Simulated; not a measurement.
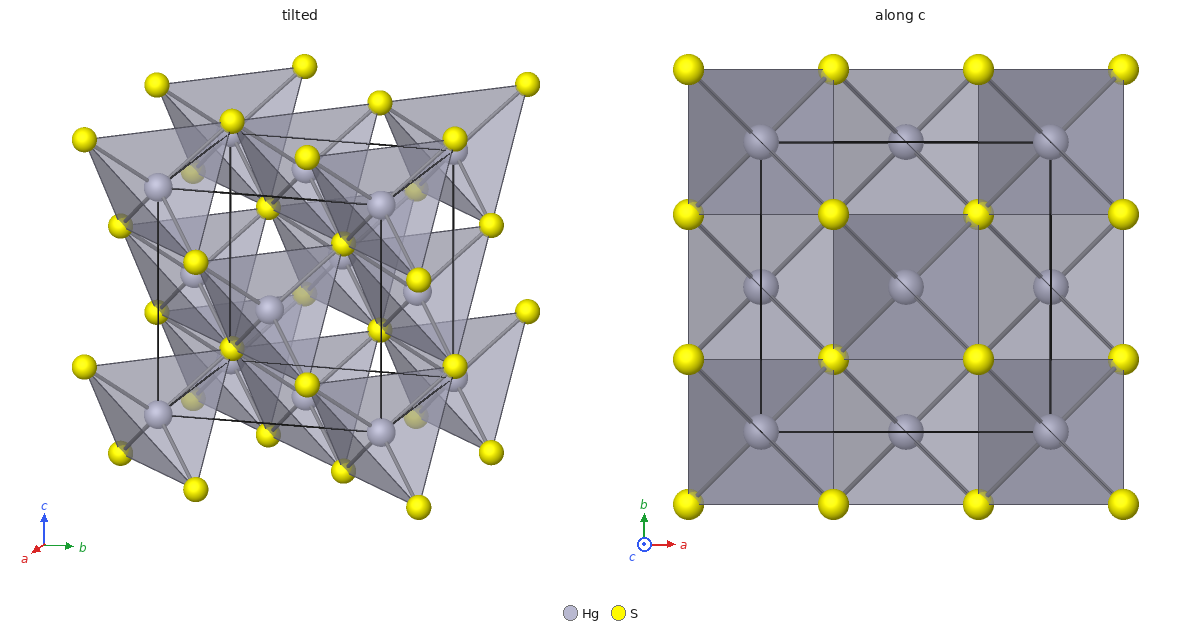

Polyhedral drawing of the structure, looking slightly off an axis and along the c axis. One conventional unit cell is framed, with atoms on its boundary repeated. A few atoms beyond the faces are included.

HgS, zinc blende (sphalerite type), space group F-43m (No. 216), a = 5.930 Å, b = 5.930 Å, c = 5.930 Å, α = 90.00°, β = 90.00°, γ = 90.00°. Starting structure: a structure type filled with these elements by a generator (whether the compound takes this form wasn't checked). Earlier steps of the study may have refined or changed the cell and positions. A calculation with the program used it as input.

This one geometry was computed with an electronic-structure code (DFT, plane waves, PAW) at three levels of theory: PBE with spin-orbit coupling, PBE0 and HSE06. It was relaxed beforehand with r2SCAN.

Q: How does the band gap change with the level of theory?

A: PBE with spin-orbit coupling: a gap of 0.10 eV, direct; HSE06: a gap of 0.36 eV, direct; PBE0: a gap of 0.95 eV, direct.

Q: Collect the results in a table.

A:
| level | cutoff (eV) | k-mesh of the run's cell | gap (eV) | pressure (GPa) |
| --- | --- | --- | --- | --- |
| PBE with spin-orbit coupling | 420 | 8×8×8 | 0.10 | 1.0 |
| PBE0 | 420 | 6×6×6 | 0.95 | -0.3 |
| HSE06 | 420 | 6×6×6 | 0.36 | -0.2 |

Gaps are taken on the k-mesh, the band path or extra points of each run.

Cost: 3 timed runs behind this (inputs of 2 atoms) took 4.2 to 33 s of wall time each, on 4 threads of Arm Neoverse V1. For example: PBE0 single point, 32 s; HSE06 single point, 33 s. The times give a sense of scale, and aren't a controlled comparison. The hosts were shared with other jobs. The program was a development build.
